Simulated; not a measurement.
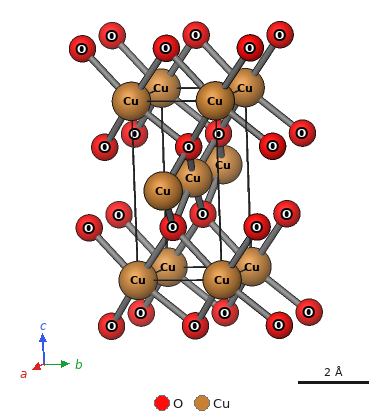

The figure gives a ball-and-stick picture of the atoms, viewed slightly off an axis. Lines trace the edges of the unit cell. Every bond is drawn to its end, so some atoms lie outside the box.

Lattice: a = 3.03 Å, b = 3.00 Å, c = 5.30 Å, α = 82.72°, β = 82.52°, γ = 69.74°.

The composition is CuO.

Which atoms are bonded to Cu?

Each Cu has four O in a distorted square planar arrangement at about 1.8 to 2.2 Å.

To which atoms is each O bonded?

Each O has four Cu at about 1.8 to 2.2 Å.

What kind of network do the bonds form?

The bonds build a three-dimensional framework.

Note that this is a known structure type with the cell strained and the atoms shaken on purpose, and that it hasn't been relaxed. It was the input of a calculation with the program.

At this level of theory the cell isn't at rest (stretched, at -11 GPa and force components up to 3.5 eV/Å), so its distances can differ from those at equilibrium, the more so the softer the solid.

Time and hardware: the run behind this (4 atoms in its input) needed 5.2 min on 2 threads (processor not recorded). The program was a development build.
